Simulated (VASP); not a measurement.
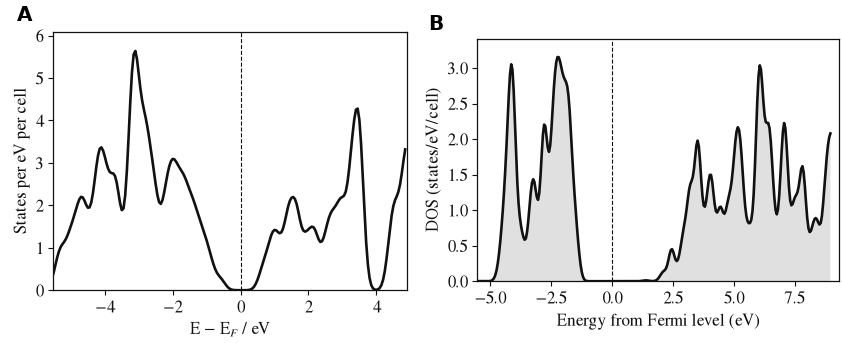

Two computed total densities of states (energies from the Fermi level, put mid-gap where there is a gap; curves built from the levels of the k mesh are broadened by Gaussians of 0.3 to 0.4 eV).

Match each plot to its system.
1. MgSe, space group F-43m (No. 216), 2 atoms in the cell, zincblende type, hydrostatic strain −1.0%; PBE, VASP
2. HfS₂, space group P-3m1 (No. 164), 3 atoms in the cell, 1T (CdI2) bulk type; PBE, VASP

Answer. A is 2 (HfS₂: gap 1.0 eV, 3 atoms in the cell); B is 1 (MgSe: gap 2.8 eV, 2 atoms in the cell).

Time and hardware: of two timed runs behind this (PBE single point; inputs of 2 to 3 atoms), the shorter took 11 s of wall time and the longer 75 s, on one MPI rank of Intel Xeon Platinum 8488C. The hosts were shared with other jobs.
